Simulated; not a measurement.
## Electronic structure of NaLuSe$_{2}$ in real space

```yaml
crystal:
  lattice:
    - [4.06892, 0.00000, 0.00000]
    - [-2.03446, 3.52379, 0.00000]
    - [0.00000, 0.00000, 21.00683]
  atoms:
    - { symbol: Na, position: [0.33333, 0.66667, 0.16667] }
    - { symbol: Na, position: [0.00000, 0.00000, 0.50000] }
    - { symbol: Na, position: [0.66667, 0.33333, 0.83333] }
    - { symbol: Lu, position: [0.00000, 0.00000, 0.00000] }
    - { symbol: Lu, position: [0.66667, 0.33333, 0.33333] }
    - { symbol: Lu, position: [0.33333, 0.66667, 0.66667] }
    - { symbol: Se, position: [0.00000, 0.00000, 0.25814] }
    - { symbol: Se, position: [0.66667, 0.33333, 0.59147] }
    - { symbol: Se, position: [0.33333, 0.66667, 0.92481] }
    - { symbol: Se, position: [0.66667, 0.33333, 0.07519] }
    - { symbol: Se, position: [0.33333, 0.66667, 0.40853] }
    - { symbol: Se, position: [0.00000, 0.00000, 0.74186] }
```

Space group R-3m; started from the NaFeO2 prototype, which need not be the ambient phase.

The calculation used an electronic-structure code, DFT r2SCAN, scalar-relativistic, plane waves, PAW.

In a PAW calculation such maps are meaningful between the atoms, not at the nuclei.

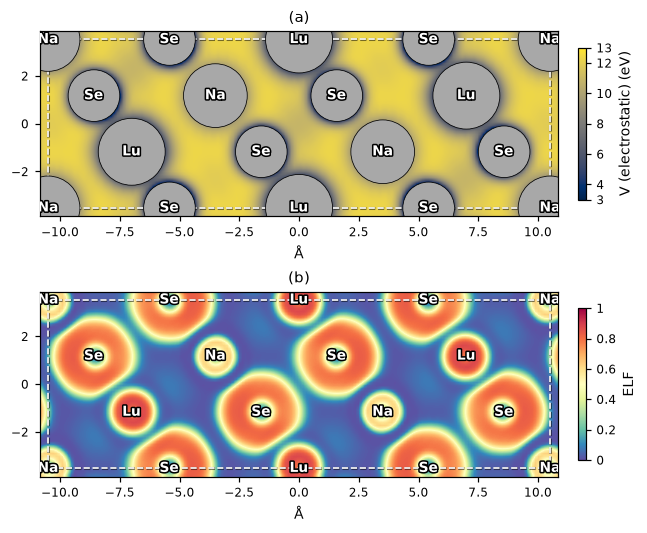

Figure 1. (a) electrostatic potential energy of an electron; (b) ELF on the (110) plane of the conventional cell. Grey discs cover the atomic cores in the potential map.

What does the map show?

The plane passes through Na, Lu and Se nuclei.
Lu–Se (2.83 Å): the ELF is about 0.40 at the midpoint.
Na–Se (3.03 Å): the ELF is about 0.55 at the midpoint (a largely ionic contact).
The features right at Na and Lu lie inside the PAW spheres, where the map follows smoothed inner orbitals and isn't to be read closely.
Outside the cores the potential energy rises away from the atoms and is highest about 2.4 Å from the nearest atoms; its zero is arbitrary.

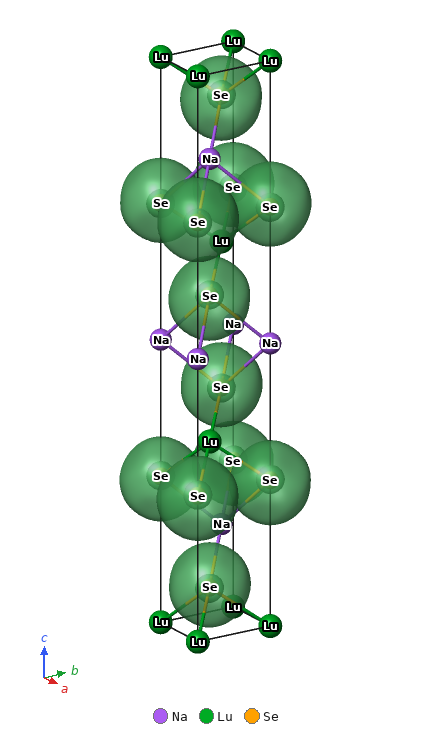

Figure 2. Isosurface of the electron localisation function at 0.6 (green), seen slightly off an axis. Only the valence region is drawn (cores and ρ < 0.01 e/Å³ removed). Sticks mark near contacts.

Identify the bonds, lone pairs and shells in this picture.

The surface consists of six regions wrapped around Se (the valence shell of each), counted in one cell of 12 atoms. Any copies at cell faces, edges or corners count once.

Metal or insulator at this level of theory?

It is gapped, with a Kohn–Sham gap of 2.3 eV at the computed k-points (the band edges may lie off the mesh, which would make the gap smaller).

Time and hardware: the r2SCAN single point behind this (4 atoms in its input) took 54 s of wall time on 2 threads of Arm Neoverse V2, with a peak memory of 0.9 GiB. Command: `dft run input.yaml --threads 2 --pin off --max-ram 2662MiB --backend cpu --events-out ev --progress --plain --runs-dir out`. The host was shared, so the time is rough. The program was a development build.
